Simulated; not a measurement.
## KF: geometry relaxation (part 2 of 2)

Continued. System: KF (P1, 4 atoms in the cell). Method: DFT PBE, scalar-relativistic, plane waves, PAW, no spin polarisation; cutoff 420 eV, 6×4×4 k-mesh, Gaussian smearing of 0.1 eV. The structure was made by a generator; it need not be a known phase. It belongs to a series of runs on one base structure; here: random cell without symmetry.

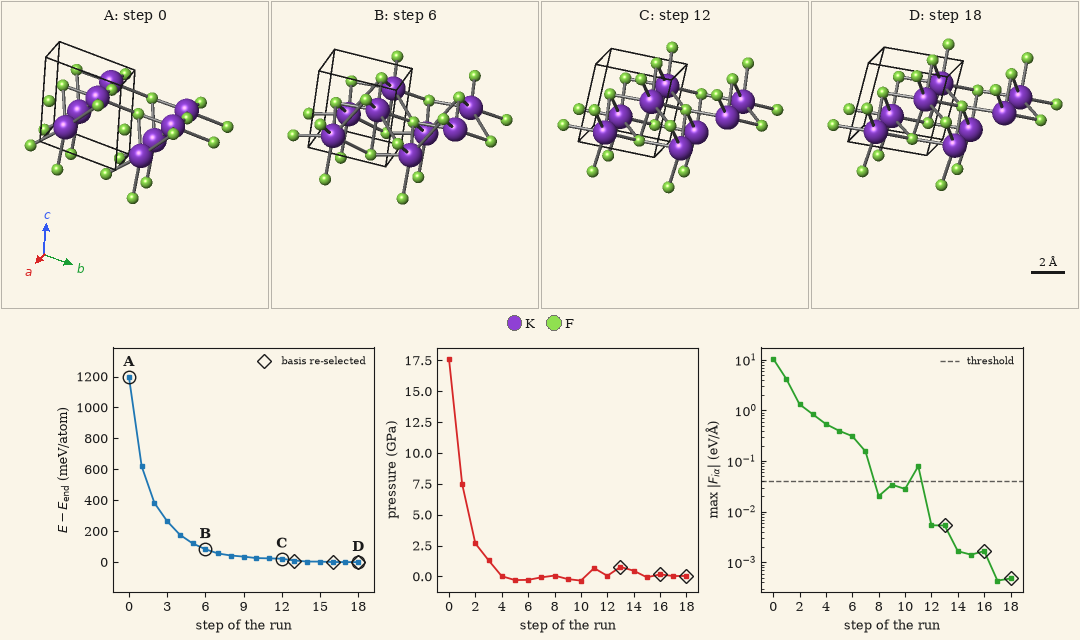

**Figure 1.** Frames of the relaxation (ball-and-stick view of the reduced cell, repeated 2 × 2 × 1, with bonded neighbours outside it, seen slightly off an axis) above the curves, on which the letters mark them (the first geometry is step 0 here and step 1 in the log).

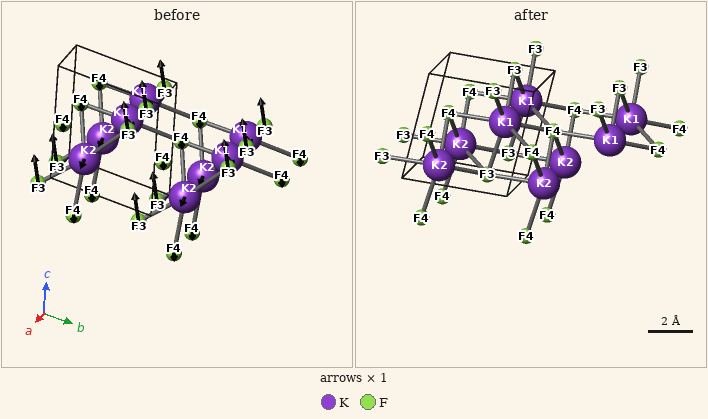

**Figure 2.** Before (left) and after (right) the relaxation, at one scale (ball-and-stick view of the reduced cell, repeated 2 × 2 × 1, with bonded neighbours outside it, seen slightly off an axis). The black arrows give the displacements (without the part carried along by the change of the cell), at true length. After 15 geometry steps the energy has fallen by 1196 meV per atom. The largest force component goes from 11 to 0.00048 eV/Å. Pressure: 17.65 GPa at the start and 0.04 GPa at the end. The basis was re-selected twice at an unchanged geometry, which shifts the energy a little without any move. The largest move relative to the cell is that of F3, 1.37 Å. By element the largest moves are F 1.37 Å, K 0.61 Å. Cell: a 4.048 → 3.705 Å (−8.5 %), b 5.062 → 4.981 Å (−1.6 %), c 5.185 → 4.984 Å (−3.9 %), α 105.5° → 84.9°, β 108.8° → 111.7°, γ 108.2° → 111.7°. Volume −9.1 %. Among the contacts that change: K1–F3 4.803 → 2.712 Å, K2–F3 4.567 → 2.715 Å, K1–F4 3.562 → 2.715 Å, K2–F4 3.249 → 2.715 Å. New near contacts form: K1–F3 (4.80 → 2.71 Å), K1–F4 (3.56 → 2.71 Å), K2–F3 (4.27 → 2.71 Å), K2–F3 (4.57 → 2.71 Å). Near contacts open: K2–F3 (2.83 → 4.56 Å). Among the angles that change: F3–K1–F3 148.2° → 86.0°, K1–F3–K1 148.2° → 86.0°, F3–K1–F4 46.3° → 76.5°. The space group (tolerance 0.01 Å) goes from P1 (No. 1) to Amm2 (No. 38). The energy change given includes the shifts at the re-selections in mid-walk, which come without any move. A last SCF at the same geometry on a re-selected plane-wave basis shifts the energy by −0.2 meV per atom. (Atoms are counted from 1 in the order of the input.)

```
basis re-selected at this cell: Δ(F+E_penalty+E_count) = -9.823e-4 eV, ΔP = +0.010 GPa vs the last step (what re-selecting the basis moved, of the pressure what is left beyond the Pulay correction that the steps carried, after the strain that the cell walked since its last selection, with what the two solves' SCF thresholds leave and, on support functions, any second-order correction that the steps lacked; it is no measure of the basis error at this ecutwfc). This SCF's stress stands 1.66e-1 GPa from its target on what of the cell is left free (relax.cell.stress_tol is 4.00e-1 GPa) and its largest allowed force component is 4.80e-4 eV/Å (relax.f_tol is 4.00e-2 eV/Å): within both
SCF converged after 5 iterations
Free energy (F): -4697.356617 eV
Harris-Foulkes:  -4697.356617 eV  (|F-HF|=7.96e-10)
Internal energy: -4697.356617 eV  (E = F + TS)
E sigma→0 (E₀):  -4697.356617 eV
Fermi energy:    4.261845 eV
--- Per-component energies (eV) ---
  E_band       = -260.746505
  E_kinetic    = 923.446357
  E_local      = -2280.618396  (includes V_loc(G=0)·N_el)
  E_nonlocal   = 171.790674
  E_hartree    = 825.774235
  E_xc         = -432.591379
  E_vxc        = -537.707599  (∫ρ·V_xc dr)
  E_paw        = -1964.219938  (= ΣΔE_a)
  E_vpaw       = -189.210142  (= ΣTr[D̂ρ^β])
  E_aug_tail   = 0.004115  (compensation charges beyond the density's cutoff)
  E_ewald      = -1940.942286
  E_smearing   = -0.000000  (= −TS)
  E_closure    = 0.000000  (closes the sum)
  Σ components = -4697.356617   (vs F -4697.356617, Δ=0.00e0)
--- Forces (eV/Å), atoms counted from 1 ---
  atom   1  K      0.00047987    -0.00000023     0.00035648
  atom   2  K      0.00034116    -0.00005772     0.00015184
  atom   3  F     -0.00045943     0.00013769    -0.00023031
  atom   4  F     -0.00036124    -0.00007969    -0.00027733
  max |Σ_I F_I| component: 6.87e-7 eV/Å
--- Stress (GPa, compression-positive) ---
       -0.045642      -0.009583      -0.014817
       -0.009583       0.054888       0.065657
       -0.014817       0.065657       0.124825
  P = ⅓ Tr σ = 0.0447 GPa (0.447 kbar)
--- Band table (eV; the first three rows and the last of 52) ---
  k-point 0: bands = ["-25.1960", "-25.0408", "-17.3391", "-17.3129", "-8.9243", "-8.8821", "-8.4823", "-8.4632", "-8.4598", "-8.3346", "0.8291", "0.9573", "1.0378", "1.2098", "1.2201", "1.4349", "7.0888", "10.2224", "10.5023", "10.6150"]
  k-point 1: bands = ["-25.1711", "-25.0613", "-17.3518", "-17.3339", "-8.8483", "-8.7705", "-8.5091", "-8.4836", "-8.4701", "-8.3918", "0.7959", "1.0241", "1.0934", "1.0980", "1.2162", "1.2874", "7.7822", "10.0456", "10.6642", "11.1096"]
  k-point 2: bands = ["-25.1140", "-25.1139", "-17.3595", "-17.3595", "-8.6707", "-8.6706", "-8.5486", "-8.5485", "-8.4810", "-8.4810", "0.8705", "0.8705", "1.1233", "1.1233", "1.1858", "1.1859", "9.1142", "9.1142", "11.5761", "11.5761"]
  k-point 51: bands = ["-25.0820", "-25.0819", "-17.3527", "-17.3527", "-8.7672", "-8.7672", "-8.6365", "-8.6364", "-8.5731", "-8.5731", "0.8688", "0.8688", "0.9892", "0.9893", "1.1569", "1.1569", "10.0243", "10.0243", "11.9294", "11.9296"]
--- Relaxed structure (16 steps of the walk, 16 accepted, 3 SCFs on fresh bases) ---
  F+E_penalty+E_count = -4697.35661743 eV   max|allowed force component| = 4.798e-4 eV/Å   (the final SCF, on the basis selected at the relaxed cell)
  cell:  # Å, volume = 79.2625 Å³
    - [3.6973769119846445, -0.11104870495349137, -0.20898949648454174]
    - [2.0397783434571184, 4.49661965014698, 0.7203888319125953]
    - [-1.61889004340506, -1.0274446780689626, 4.597598287385989]
  atoms:
    - { symbol: K, position: [0.48834648052263335, 0.26510195316685964, 0.15735831593682534] }
    - { symbol: K, position: [-0.01162724611048857, 0.7651135573456137, 0.6573722359056674] }
    - { symbol: F, position: [0.23894801697448353, -0.15062568411891086, 0.24168248313725552] }
    - { symbol: F, position: [0.7389175038133715, 0.34939462320643766, 0.7416820780202513] }
```

**Trajectory as extended XYZ (Å, eV, eV/Å), 19 frames, from step=1 to step=19**
```
4
Lattice="4.0481 0.0000 0.0000 2.3807 4.9095 0.0000 -1.5834 -1.9638 4.3888" Properties=species:S:1:pos:R:3:forces:R:3 step=1 energy=-4692.57175 pressure_GPa=17.65
K     2.5242    0.4479    1.1544  -10.2389   1.2274   2.0922
K     0.8041    1.9720    2.7992   -0.1975   0.1413   0.5267
F     0.1195    0.3106    0.6147   10.5819  -2.6042  -2.2281
F     2.5194   -0.2278    3.3231   -0.1455   1.2355  -0.3907
4
Lattice="4.2100 -0.0272 -0.0266 2.4430 4.8552 -0.0549 -1.6624 -1.9729 4.5443" Properties=species:S:1:pos:R:3:forces:R:3 step=2 energy=-4694.88058 pressure_GPa=7.49
K     2.5647    0.4688    1.0978   -3.9105   1.0765   0.1861
K     0.7796    1.9338    2.9234   -0.1334   0.0231   0.3941
F     0.2128    0.1311    0.6723    4.1912  -1.7696  -0.5356
F     2.5800   -0.1537    3.3714   -0.1474   0.6700  -0.0447
4
Lattice="4.3176 -0.0769 -0.0328 2.4460 4.7832 -0.0485 -1.6871 -1.9274 4.5794" Properties=species:S:1:pos:R:3:forces:R:3 step=3 energy=-4695.82631 pressure_GPa=2.68
K     2.5901    0.5445    1.0152   -1.0837   0.6846  -0.3561
K     0.7534    1.9063    3.0014   -0.1077  -0.0442   0.2705
F     0.2923   -0.0407    0.7405    1.3274  -1.1227   0.1070
F     2.6171   -0.1090    3.3696   -0.1360   0.4823  -0.0214
4
Lattice="4.3288 -0.1453 -0.0471 2.3696 4.5652 0.0028 -1.6737 -1.7761 4.5522" Properties=species:S:1:pos:R:3:forces:R:3 step=4 energy=-4696.29848 pressure_GPa=1.31
K     2.5779    0.5712    0.9049   -0.4464   0.5426  -0.4086
K     0.6754    1.8355    3.0517   -0.0768  -0.0716   0.1179
F     0.3015   -0.2060    0.8261    0.5932  -0.8435   0.2232
F     2.6444    0.0048    3.3375   -0.0701   0.3724   0.0672
4
Lattice="4.3362 -0.2163 -0.0562 2.2878 4.3623 0.0541 -1.6521 -1.6332 4.5387" Properties=species:S:1:pos:R:3:forces:R:3 step=5 energy=-4696.64861 pressure_GPa=0.02
K     2.5695    0.6001    0.8070   -0.0150   0.2771  -0.2694
K     0.6041    1.7745    3.1081   -0.0233   0.0173  -0.0283
F     0.3241   -0.3599    0.9058    0.0789  -0.5387   0.2147
F     2.6507    0.0951    3.3247   -0.0406   0.2443   0.0831
4
Lattice="4.3235 -0.2818 -0.0640 2.2009 4.1431 0.1087 -1.6237 -1.4825 4.5258" Properties=species:S:1:pos:R:3:forces:R:3 step=6 energy=-4696.87259 pressure_GPa=-0.29
K     2.5545    0.5886    0.7494    0.0973   0.1370  -0.1239
K     0.5405    1.7407    3.1255    0.0985   0.1979  -0.1150
F     0.3367   -0.5022    0.9532   -0.1212  -0.3967   0.2035
F     2.6424    0.1891    3.3504   -0.0746   0.0617   0.0352
4
Lattice="4.2914 -0.3192 -0.0680 2.1367 3.9943 0.1520 -1.5974 -1.3763 4.5159" Properties=species:S:1:pos:R:3:forces:R:3 step=7 energy=-4697.02279 pressure_GPa=-0.28
K     2.4974    0.5394    0.7254    0.1448   0.1111  -0.0720
K     0.5520    1.8100    3.1126    0.1222   0.2414  -0.1281
F     0.3069   -0.6363    0.9950   -0.1801  -0.3110   0.1846
F     2.6397    0.2567    3.3749   -0.0869  -0.0415   0.0155
4
Lattice="4.2330 -0.3414 -0.0669 2.0754 3.9079 0.2320 -1.5626 -1.2673 4.5165" Properties=species:S:1:pos:R:3:forces:R:3 step=8 energy=-4697.13337 pressure_GPa=-0.07
K     2.4339    0.5267    0.7266    0.1385   0.0545  -0.0410
K     0.5814    1.9515    3.1395    0.0585   0.1331  -0.0769
F     0.2717   -0.7594    1.0356   -0.1552  -0.1529   0.1036
F     2.6112    0.3086    3.4074   -0.0418  -0.0346   0.0142
4
Lattice="4.0833 -0.3232 -0.0503 2.0095 3.9858 0.3853 -1.4949 -1.1730 4.5657" Properties=species:S:1:pos:R:3:forces:R:3 step=9 energy=-4697.18568 pressure_GPa=0.07
K     2.3658    0.6048    0.7823    0.0173   0.0157   0.0203
K     0.5966    2.1735    3.2902   -0.0175   0.0127   0.0010
F     0.2315   -0.8514    1.0436   -0.0123  -0.0163  -0.0109
F     2.5273    0.3924    3.4938    0.0125  -0.0120  -0.0104
4
Lattice="3.9227 -0.2651 -0.0575 1.9855 4.1496 0.5178 -1.4681 -1.1254 4.5768" Properties=species:S:1:pos:R:3:forces:R:3 step=10 energy=-4697.21437 pressure_GPa=-0.21
K     2.2698    0.7287    0.8344   -0.0250   0.0083   0.0035
K     0.5723    2.3795    3.4112   -0.0343  -0.0083   0.0068
F     0.2208   -0.9014    1.0097    0.0314   0.0050  -0.0088
F     2.4434    0.4839    3.5269    0.0277  -0.0046  -0.0013
4
Lattice="3.7997 -0.1624 -0.1068 2.0377 4.3352 0.5852 -1.5232 -1.1295 4.4994" Properties=species:S:1:pos:R:3:forces:R:3 step=11 energy=-4697.25223 pressure_GPa=-0.34
K     2.1662    0.8629    0.7994   -0.0261   0.0148  -0.0136
K     0.5175    2.5506    3.3931   -0.0155   0.0024  -0.0061
F     0.2223   -0.9375    0.9868    0.0281  -0.0083   0.0073
F     2.3864    0.5848    3.4749    0.0134  -0.0088   0.0123
4
Lattice="3.7359 -0.0600 -0.1720 2.1243 4.4546 0.6019 -1.6186 -1.1439 4.3878" Properties=species:S:1:pos:R:3:forces:R:3 step=12 energy=-4697.25958 pressure_GPa=0.68
K     2.1014    0.9726    0.7284    0.0691  -0.0625   0.0557
K     0.4815    2.6424    3.3021    0.0740  -0.0061   0.0606
F     0.2160   -0.9496    0.9629   -0.0714   0.0242  -0.0371
F     2.3355    0.6651    3.3858   -0.0717   0.0444  -0.0793
4
Lattice="3.7949 -0.0821 -0.1668 2.1322 4.4332 0.5694 -1.6254 -1.1638 4.4068" Properties=species:S:1:pos:R:3:forces:R:3 step=13 energy=-4697.26849 pressure_GPa=0.05
K     2.1482    0.9326    0.7297    0.0037  -0.0035   0.0032
K     0.5056    2.6090    3.3012    0.0011  -0.0043   0.0030
F     0.2066   -0.9501    0.9722   -0.0023   0.0054  -0.0018
F     2.3576    0.6449    3.3779   -0.0025   0.0024  -0.0044
4
Lattice="3.7949 -0.0821 -0.1668 2.1322 4.4332 0.5694 -1.6254 -1.1638 4.4068" Properties=species:S:1:pos:R:3:forces:R:3 step=14 energy=-4697.31548 pressure_GPa=0.78
K     2.1482    0.9326    0.7297    0.0037  -0.0034   0.0036
K     0.5056    2.6090    3.3012    0.0011  -0.0043   0.0032
F     0.2066   -0.9501    0.9722   -0.0023   0.0053  -0.0021
F     2.3576    0.6449    3.3779   -0.0026   0.0023  -0.0047
4
Lattice="3.7363 -0.1007 -0.1930 2.0753 4.4526 0.6539 -1.6219 -1.0793 4.5063" Properties=species:S:1:pos:R:3:forces:R:3 step=15 energy=-4697.34157 pressure_GPa=0.47
K     2.1141    0.9525    0.7747    0.0003   0.0008   0.0010
K     0.4731    2.6894    3.4515   -0.0005   0.0015   0.0003
F     0.1932   -0.9467    0.9578    0.0005  -0.0006  -0.0003
F     2.2885    0.6900    3.4416   -0.0002  -0.0016  -0.0009
4
Lattice="3.7187 -0.1074 -0.2039 2.0567 4.4827 0.6957 -1.6235 -1.0472 4.5635" Properties=species:S:1:pos:R:3:forces:R:3 step=16 energy=-4697.34359 pressure_GPa=-0.07
K     2.1041    0.9676    0.7974   -0.0005   0.0005   0.0012
K     0.4618    2.7389    3.5290   -0.0011   0.0012   0.0012
F     0.1875   -0.9503    0.9550    0.0015  -0.0006  -0.0011
F     2.2642    0.7138    3.4826    0.0003  -0.0008  -0.0009
4
Lattice="3.7187 -0.1074 -0.2039 2.0567 4.4827 0.6957 -1.6235 -1.0472 4.5635" Properties=species:S:1:pos:R:3:forces:R:3 step=17 energy=-4697.35453 pressure_GPa=0.17
K     2.1041    0.9676    0.7974   -0.0004   0.0007   0.0016
K     0.4618    2.7389    3.5290   -0.0010   0.0013   0.0015
F     0.1875   -0.9503    0.9550    0.0013  -0.0009  -0.0017
F     2.2642    0.7138    3.4826    0.0001  -0.0011  -0.0015
4
Lattice="3.6974 -0.1110 -0.2090 2.0398 4.4966 0.7204 -1.6189 -1.0274 4.5976" Properties=species:S:1:pos:R:3:forces:R:3 step=18 energy=-4697.35563 pressure_GPa=0.03
K     2.0916    0.9762    0.8124    0.0005   0.0000   0.0003
K     0.4535    2.7663    3.5759    0.0003  -0.0001   0.0001
F     0.1850   -0.9522    0.9527   -0.0004   0.0003   0.0000
F     2.2440    0.7270    3.5072   -0.0003   0.0001  -0.0001
4
Lattice="3.6974 -0.1110 -0.2090 2.0398 4.4966 0.7204 -1.6189 -1.0274 4.5976" Properties=species:S:1:pos:R:3:forces:R:3 step=19 energy=-4697.35662 pressure_GPa=0.04
K     2.0916    0.9762    0.8124    0.0005   0.0000   0.0004
K     0.4535    2.7663    3.5759    0.0003  -0.0001   0.0002
F     0.1850   -0.9522    0.9527   -0.0005   0.0001  -0.0002
F     2.2440    0.7270    3.5072   -0.0004  -0.0001  -0.0003
```

The run was set up as follows.

**Input file**
```yaml
crystal:
  lattice:
    - [4.048130404, 0.0, 0.0]
    - [2.3807367626, 4.909489131, 0.0]
    - [-1.5833748242, -1.9637652697, 4.3888238064]
  atoms:
    - { symbol: K, position: [0.6108990148, 0.1964406799, 0.2630334734] }
    - { symbol: K, position: [0.061853698, 0.656788567, 0.6378109051] }
    - { symbol: F, position: [0.0141409507, 0.1192919507, 0.1400713613] }
    - { symbol: F, position: [0.7676910917, 0.256463252, 0.7571793732] }
basis:
  ecutwfc: 420
kpoints:
  mp_grid: { grid: [6, 4, 4] }
hamiltonian:
  xc: pbe
scf:
  occupations: { method: gaussian, width: 0.1 }
  lower_state_search: "off"
output:
  forces: true
  stress: true
  eigenvalues: true
relax:
  adjacent_minimum: "off"
  f_tol: 0.04
  max_steps: 70
  cell: { stress_tol: 0.4 }
```

Command:
```bash
dft run input.yaml --threads 1 --pin off --max-ram 2560MiB --backend cpu --events-out ev --progress --plain --runs-dir out
```

**Summary**

```json
{"quantity": "outcome", "value": "converged"}
{"quantity": "space group (tolerance 0.01 Å)", "value": "P1 (1) → Amm2 (38)"}
{"quantity": "electrons treated", "value": "32"}
{"quantity": "free energy", "value": "−4697.3566 eV"}
{"quantity": "Fermi energy", "value": "4.262 eV"}
{"quantity": "gap on the k-point mesh", "value": "5.65 eV"}
{"quantity": "pressure", "value": "0.04 GPa"}
{"quantity": "final volume", "value": "79.26 Å³"}
{"quantity": "largest force (length of the vector) at the end", "value": "0.001 eV/Å"}
{"quantity": "final cell", "value": "a = 3.705 Å, b = 4.990 Å, c = 4.981 Å, α = 100.69°, β = 111.73°, γ = 68.11°"}
{"quantity": "hardware", "value": "1 thread of Intel Xeon (Granite Rapids), 32 GiB of memory available, shared host"}
{"quantity": "wall time", "value": "76 s"}
{"quantity": "peak memory", "value": "0.47 GiB"}
```
